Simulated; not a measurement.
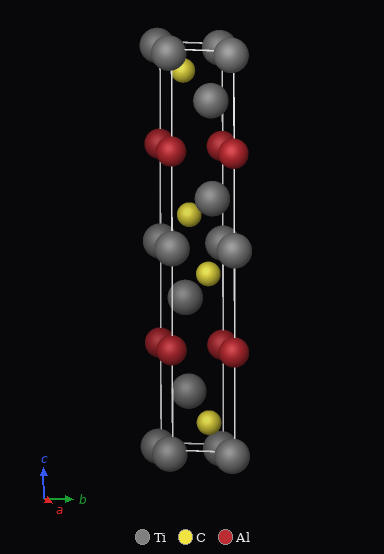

We look at a spheres-only model of the crystal slightly off an axis. Thin lines show the simulation cell, with boundary atoms drawn in all their periodic places.

```yaml
crystal:
  lattice:
    - [1.54492, 2.65754, -0.02534]
    - [-1.55944, 2.66592, -0.00319]
    - [-0.13509, -0.10044, 18.82293]
  atoms:
    - { symbol: Ti, position: [0.99308, 0.95772, 0.98989] }
    - { symbol: Ti, position: [0.01869, 0.99693, 0.50281] }
    - { symbol: C, position: [0.37287, 0.39311, 0.57743] }
    - { symbol: C, position: [0.67420, 0.64517, 0.06582] }
    - { symbol: C, position: [0.40275, 0.29212, 0.93734] }
    - { symbol: C, position: [0.65565, 0.64408, 0.43638] }
    - { symbol: Ti, position: [0.27304, 0.39540, 0.13545] }
    - { symbol: Ti, position: [0.64484, 0.71575, 0.62428] }
    - { symbol: Ti, position: [0.30451, 0.33900, 0.36945] }
    - { symbol: Ti, position: [0.67780, 0.68963, 0.86918] }
    - { symbol: Al, position: [0.95914, 0.99574, 0.24826] }
    - { symbol: Al, position: [0.99951, 0.98862, 0.74489] }
```

Run with DFT, PAW plane waves, PBE and these settings: a cutoff energy of 420 eV, a 7×7×1 k-point grid, Fermi-Dirac smearing of 0.1 eV, no spin polarisation.

### Predict the Bader charges.

Ti +1.29 to +1.66 e; Al -0.76 to -0.67 e; C -1.85 to -1.66 e.

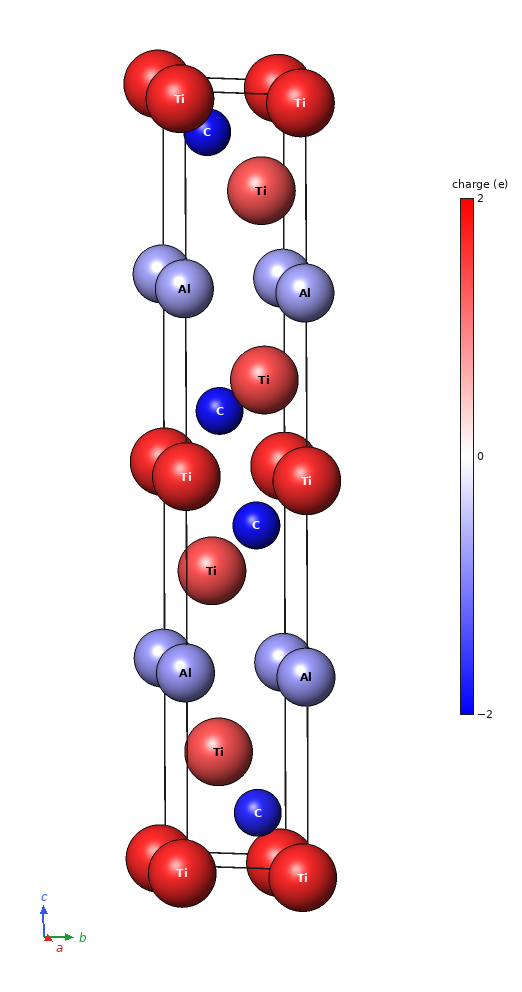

The atoms coloured by those charges.

Where the cell comes from: a known structure type with the cell strained and the atoms shaken on purpose. No relaxation was applied. A calculation with the program used it as input.

At this level of theory the cell isn't at rest (force components up to 5.0 eV/Å), so its distances can differ from those at equilibrium, the more so the softer the solid.

Cost: the run behind this (12 atoms in its input) took 2.4 min of wall time on 2 threads (processor not recorded). The program was a development build.
